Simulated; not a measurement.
# Single-point calculation of Pt

The run: single-point calculation of Pt (I4₁/amd, 2 atoms in the cell). Method and program: DFT, PBE, PAW with the program's default frozen-core files, scalar-relativistic, no spin polarisation.

It belongs to a series of runs on one base structure; here: volume scaled by 0.6, PAW files. Figures and captions count atoms from 1; the log counts them from 0 in places.

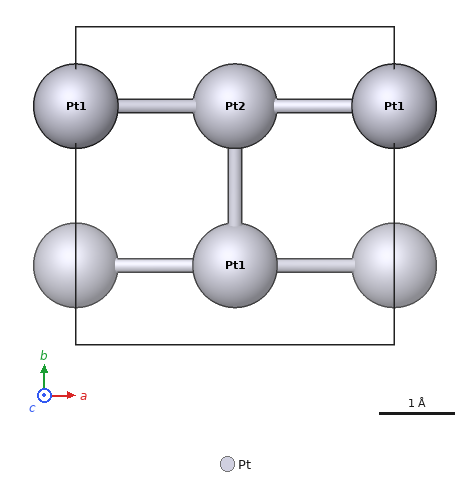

*The structure (ball-and-stick view of the cell 2 times as large as that of the calculation, set on its symmetry axes, along the c axis; atoms are numbered from 1 in the order of the input).*

**Key numbers**

| quantity | value |
| --- | --- |
| outcome | converged |
| space group (tolerance 0.01 Å) | I4₁/amd (141) |
| electrons treated | 36 |
| free energy | −25035.2988 eV |
| Fermi energy | 37.745 eV |
| pressure | 393.02 GPa |
| largest force (length of the vector) | under 0.001 eV/Å |
| hardware | 1 thread of Intel Xeon (Granite Rapids), 32 GiB of memory available, shared host |
| wall time | 5.3 s |
| peak memory | 0.44 GiB |

**Remarks**

Spin–orbit coupling is left out, which matters for Pt. The cell is under a pressure of 393 GPa at this level, so it is not at its volume of zero pressure.

**Input**
```yaml
crystal:
  lattice:
    - [-2.1226212805, 2.1226212805, 1.1426294115]
    - [2.1226212805, -2.1226212805, 1.1426294115]
    - [2.1226212805, 2.1226212805, -1.1426294115]
  atoms:
    - { symbol: Pt, position: [-0.375, -0.125, -0.25] }
    - { symbol: Pt, position: [0.375, 0.125, 0.25] }
kpoints:
  mp_grid: { grid: [16, 16, 16] }
scf:
  occupations: { method: fermi_dirac, width: 0.05 }
hamiltonian:
  xc: pbe
  pseudopotentials: { kind: paw }
output:
  forces: true
  stress: true
  eigenvalues: true
  populations: true
  write_density: true
  write_potential: true
  elf: true
  volumetric_format: npy
```

Launch command:
```bash
dft run input.yaml --threads 1 --pin off --max-ram 2048MiB --backend cpu --events-out ev --progress --plain --runs-dir out
```

**The program's output**
```
Engine: dft, x86_64-unknown-linux-gnu
Pseudopotentials: kind: paw
Pseudopotential: Pt, paw, valence charge 18, recommended cutoff 420 eV (normal), Pt.paw
Functional definition: PBE
  parameter kappa = 0.804
  parameter beta = 0.06672455060314922
  exchange = pbe_x(kappa = kappa, mu = beta*pi^2/3)
  correlation = pbe_c(beta = beta)
Crystal: 2 atoms, lattice volume = 20.593 Å³
Basis set: ecut = 420 eV, 419 PW (Γ), exchange–correlation on 48×48×48 points (8 copies of the dense FFT grid, shifted against one another)
Bands: 22, of which v1, the nominal top of the filled ones, is band 18 counted from 1 (17 counted from 0)
Symmetry: 16 space group operations
Space group: I41/amd (ITA 141), of the structure as read, at distance tolerance 2.7e-5 Å
k-points: 349 of 4096
Non-local potential: Pt, projectors of the file, l = 0: 3, l = 1: 2, l = 2: 2, l = 3: 1
PAW form: soft (Blöchl's): semilocal exchange-correlation on the pseudo side does not see the compensation charge
PAW one-centre angular grid: Pt, 590 points (default); XC on 64 Gauss nodes
Initial density: superposition of atomic densities (neutral atoms: chi_scale 0, normalization atom), corrected by the library's trained network
Initial wavefunctions: pseudopotential atomic-orbital guess
Functional: x = pbe(κ = 0.804, μ = 0.2195149727645171), c = pbe(β = 0.06672455060314922)
SCF iter   1: F=—  HF=-25035.309193 eV  |F-HF|=—  |Δ(HF+E_count)|=         —  Δρ=1.39e-2  dr2=1.13e-2  ethr=1.77e-3  ⟨swp⟩=5.9  Hψ=34074  notcnv=0
preconditioner: auto → none  [metal: Δε(μ)=0.003 eV  Ē_g=14.020 eV  σ=0.050 eV  W_gap=0.01  n_scr=8 (ndim 8)  ℏωp=36.6 eV  f_vac=0.000  D(μ)=0.99/eV (n_scr^D=4)  sad-step TF]
SCF iter   2: F=—  HF=-25035.302119 eV  |F-HF|=—  |Δ(HF+E_count)|=   7.07e-3  Δρ=7.80e-3  dr2=3.92e-3  ethr=3.14e-5  ⟨swp⟩=1.8  Hψ=11473  notcnv=0
SCF iter   3: F=—  HF=-25035.298846 eV  |F-HF|=—  |Δ(HF+E_count)|=   3.27e-3  Δρ=4.89e-4  dr2=1.76e-5  ethr=1.09e-5  ⟨swp⟩=2.4  Hψ=11978  notcnv=0
SCF iter   4: F=—  HF=-25035.298843 eV  |F-HF|=—  |Δ(HF+E_count)|=   2.86e-6  Δρ=1.52e-4  dr2=3.10e-6  ethr=4.89e-8  ⟨swp⟩=2.1  Hψ=13267  notcnv=0
iter 5 did not close the SCF: its close was put off for the readings that it lacked (scf_convergence_deferred on its scf_iter line)
SCF iter   5: F=-25035.298842 eV  HF=-25035.298842 eV  |F-HF|=1.18e-8  |Δ(HF+E_count)|=   9.36e-7  Δρ=2.66e-5  dr2=3.42e-8  ethr=8.60e-9  ⟨swp⟩=2.6  Hψ=13062  notcnv=0
SCF iter   6: F=-25035.298842 eV  HF=-25035.298842 eV  |F-HF|=3.17e-10  |Δ(HF+E_count)|=   1.65e-8  Δρ=2.20e-6  dr2=4.73e-10  ethr=9.51e-11  ⟨swp⟩=6.7  Hψ=47396  notcnv=0
SCF 1 converged in 6 iterations: F = -25035.298842 eV  dr2 = 4.73e-10
  greatest PAW one-centre occupation: 1.000 electrons in one spin orbital (limit 2), on the Pt atom at site 1 (counted from 0), in its partial waves of l = 1
```

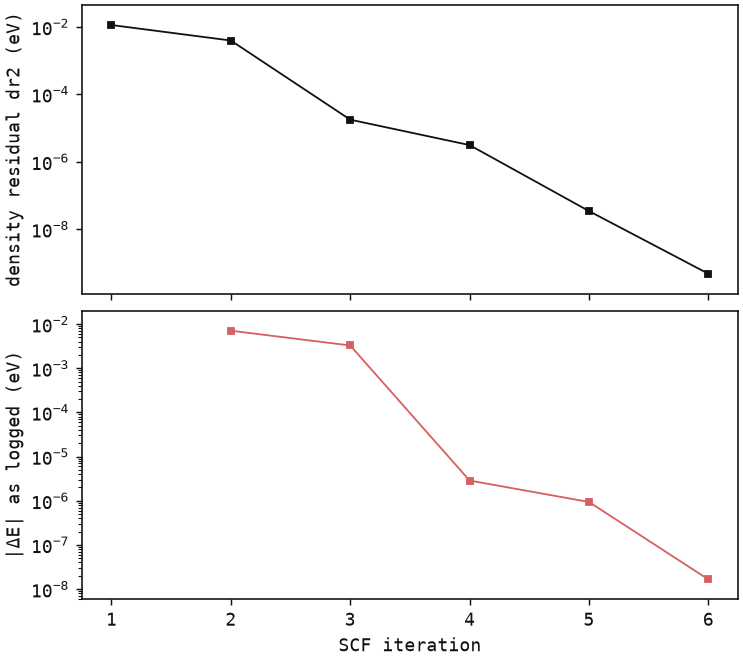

*Convergence of the self-consistent field: density residual dr2 and size of the energy change against the SCF iteration.*

The residual falls at every step.

```
SCF converged after 6 iterations
Free energy (F): -25035.298842 eV
Harris-Foulkes:  -25035.298842 eV  (|F-HF|=3.17e-10)
Internal energy: -25035.290463 eV  (E = F + TS)
E sigma→0 (E₀):  -25035.294653 eV
Entropy (-TS):   -0.008379 eV (-4.190 meV/atom)
Fermi energy:    37.744508 eV
--- Per-component energies (eV) ---
  E_band       = 169.742453
  E_kinetic    = 1339.367414
  E_local      = -2032.958862  (includes V_loc(G=0)·N_el)
  E_nonlocal   = 409.917320
  E_hartree    = 838.246887
  E_xc         = -541.921697
  E_vxc        = -630.374037  (∫ρ·V_xc dr)
  E_paw        = -18918.423672  (= ΣΔE_a)
  E_vpaw       = -592.704696  (= ΣTr[D̂ρ^β])
  E_aug_tail   = 0.000393  (compensation charges beyond the density's cutoff)
  E_ewald      = -6129.518245
  E_smearing   = -0.008379  (= −TS)
  E_closure    = -0.000000  (closes the sum)
  Σ components = -25035.298842   (vs F -25035.298842, Δ=0.00e0)
--- Forces (eV/Å), atoms counted from 1 ---
  atom   1  Pt     0.00000000    -0.00000000     0.00000000
  atom   2  Pt     0.00000000    -0.00000000     0.00000000
  max |Σ_I F_I| component: 8.33e-17 eV/Å
--- Stress (GPa, compression-positive) ---
      393.023539       0.000000      -0.000000
        0.000000     393.023539       0.000000
        0.000000      -0.000000     393.021936
  P = ⅓ Tr σ = 393.0230 GPa (3930.230 kbar)
--- Band table (eV; the first three rows and the last of 349) ---
  k-point 0: bands = ["-62.8038", "-62.2980", "-18.1713", "-18.1713", "-16.1305", "-16.1017", "-16.0502", "-16.0502", "22.9392", "24.6768", "26.5098", "27.5114", "28.4191", "34.7271", "34.7271", "34.8064", "34.8064", "38.8280", "41.1954", "43.5590", "43.5590", "54.9531"]
  k-point 1: bands = ["-62.7990", "-62.3029", "-18.1552", "-18.1548", "-16.1840", "-16.0997", "-16.0758", "-16.0186", "23.0451", "24.7646", "26.5764", "27.4805", "28.3854", "34.7378", "34.7838", "34.8600", "34.8673", "38.6914", "40.4075", "43.2262", "44.4083", "54.7663"]
  k-point 2: bands = ["-62.7846", "-62.3173", "-18.1072", "-18.1060", "-16.2851", "-16.1507", "-16.0935", "-15.9821", "23.3559", "25.0237", "26.7756", "27.3964", "28.2972", "34.7500", "34.9387", "35.0152", "35.0289", "38.2982", "39.1058", "42.3134", "45.8995", "54.2581"]
  k-point 348: bands = ["-62.5465", "-62.5465", "-18.5468", "-18.5468", "-16.1279", "-16.1279", "-15.7960", "-15.7960", "26.2440", "26.2440", "28.5381", "28.5381", "33.5064", "33.5064", "34.4905", "34.4905", "35.5448", "35.5448", "35.8040", "35.8040", "46.8879", "46.8879"]
--- Löwdin populations: 2 sites ---
  site symbol       q [e]
     0     Pt     17.8393
     1     Pt     17.8393
  spilling = 0.008929 (of n_electrons = 36.000000)
```

**File populations.tsv**
```
# site	symbol	l	j	q
# orbitals = lowdin
# n_electrons = 36.000000
# spilling = 0.008929
0	Pt	0_5S	-	1.952082
0	Pt	0_6S	-	0.975369
0	Pt	1_5P	-	5.989129
0	Pt	2_5D	-	8.922703
1	Pt	0_5S	-	1.952082
1	Pt	0_6S	-	0.975369
1	Pt	1_5P	-	5.989129
1	Pt	2_5D	-	8.922703
```

**File rho_z.tsv**
```
# z_ang	rho[e/angstrom^3]
# format = dft-planar-average/11
# lattice	-2.122621281	2.122621281	1.142629411
# lattice	2.122621281	-2.122621281	1.142629411
# lattice	2.122621281	2.122621281	-1.142629411
# sites	2
# site	78	-0.000000000	-1.061310640	-0.285657353
# site	78	0.000000000	1.061310640	0.285657353
0.000000	1.081498e0
0.133831	1.177935e0
0.267663	1.430883e0
0.401494	1.758745e0
0.535326	2.076599e0
0.669157	2.307931e0
0.802988	2.392764e0
0.936820	2.307931e0
1.070651	2.076599e0
1.204482	1.758745e0
1.338314	1.430883e0
1.472145	1.177935e0
1.605977	1.081498e0
1.739808	1.177935e0
1.873639	1.430883e0
2.007471	1.758745e0
2.141302	2.076599e0
2.275134	2.307931e0
2.408965	2.392764e0
2.542796	2.307931e0
2.676628	2.076599e0
2.810459	1.758745e0
2.944291	1.430883e0
3.078122	1.177935e0
```

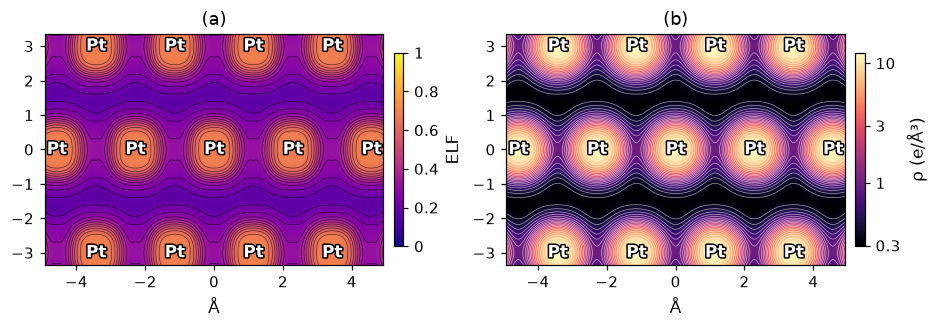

*(a) ELF; (b) valence electron density on the (110) plane of the conventional cell.*

Pt–Pt (2.29 Å): the density is about 0.96 e/Å³ at the midpoint; the ELF is about 0.30 at the midpoint; no localised pair between them. Away from the nuclei the density in this plane falls to 0.3 e/Å³ at its lowest. The strong features right at Pt lie inside the PAW spheres (semicore, d or f shells) and say nothing about bonding. The plotted fields are those of the smooth pseudo-waves, so they aren't physical inside the PAW spheres.
